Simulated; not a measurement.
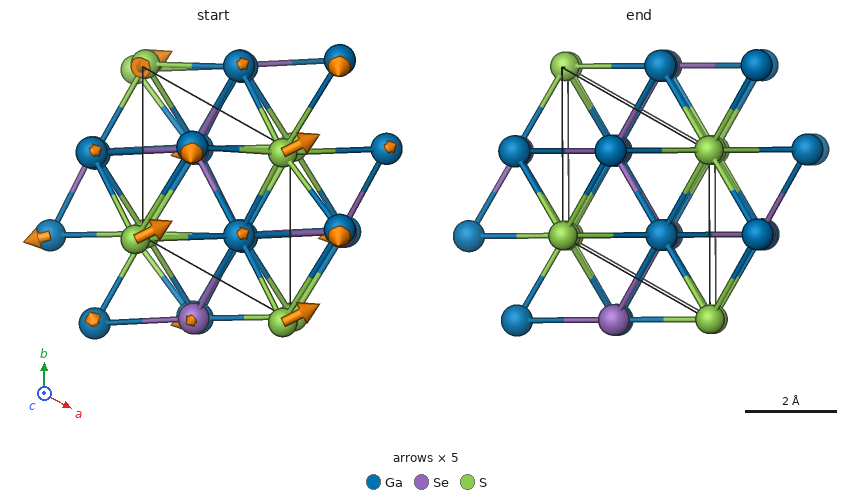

The structure of crystalline Ga$_{2}$SeS (built on the Ca2IN-194 type type) before (left) and after (right) a relaxation, at one scale. The orange arrows give the displacements (the part carried along by the change of the cell is left out), 5 times their true length.

A ball-and-stick model of the cell of the calculation, seen along the c axis.

Case: shaken.

Theory: DFT, PBEsol, plane waves, PAW.

Input
```yaml
crystal:
  lattice:
    - [3.7234075599, 0.0174252163, 0.0331114555]
    - [-1.8466130999, 3.2440054246, -7.01326e-05]
    - [0.1122242912, 0.0645182527, 12.5868466057]
  atoms:
    - { symbol: Ga, position: [0.3350583318, 0.6930892774, 0.1090799482] }
    - { symbol: Ga, position: [0.3711306267, 0.6995266719, 0.3853772964] }
    - { symbol: Ga, position: [0.6733407144, 0.3284662159, 0.6153614297] }
    - { symbol: Ga, position: [0.6522022322, 0.3254722841, 0.8830237335] }
    - { symbol: Se, position: [0.3443519938, 0.6853460657, 0.7498506848] }
    - { symbol: Se, position: [0.659073048, 0.3325587958, 0.2588429663] }
    - { symbol: S, position: [-0.0517804712, -0.0419393614, 0.0012507733] }
    - { symbol: S, position: [0.016999759, 0.0248119837, 0.5103698042] }
kpoints:
  mp_grid: { grid: [6, 6, 2] }
hamiltonian:
  xc: pbesol
scf:
  occupations: { method: fermi_dirac, width: 0.05 }
relax:
  f_tol: 0.01
  cell: {}
  max_steps: 120
output:
  write_density: true
  write_potential: true
  elf: true
  volumetric_format: npy
```

Run as
```bash
dft run input.yaml --threads 4 --pin off --max-ram 4608MiB --backend cpu --events-out ev --progress --plain --runs-dir out
```

> Summarise the run.

The largest move relative to the cell is that of S7, 0.19 Å along [1 1 0]. By element the largest moves are S 0.19 Å, Ga 0.14 Å, Se 0.09 Å. The volume changes by −0.9 %, with a 3.724 → 3.721 Å (−0.1 %), b 3.733 → 3.721 Å (−0.3 %), c 12.588 → 12.591 Å (0.0 %), β 89.0° → 90.0°, γ 119.4° → 120.0°. Some distances before and after: Ga1–S7 2.389 → 2.606 Å, Ga1–Se6 2.915 → 2.725 Å, Ga1–S7 (another image) 2.764 → 2.606 Å, Ga3–S8 2.456 → 2.607 Å. Bond angles that change, for instance: Se6–Ga1–S7 167.5° → 176.5°, Ga1–S7–Ga4 171.6° → 179.9°, S7–Ga1–S7 98.6° → 91.1°. Within 0.06 Å the space group is P1 at the start and P6_3/mmc at the end; at a tighter tolerance it can be lower. The energy falls by 23.7 meV per atom in 4 accepted moves (5 points after the start). The largest force component goes from 0.81 to 0.0015 eV/Å. Pressure: 0.17 GPa at the start and 0.02 GPa at the end. At 1 point the geometry stayed and the basis and grid were re-selected for the new cell (energy shift of less than 0.05 meV per atom at most each time). The run took 65 s on 4 threads of Arm Neoverse V1, on a shared host, peak memory 0.66 GiB.
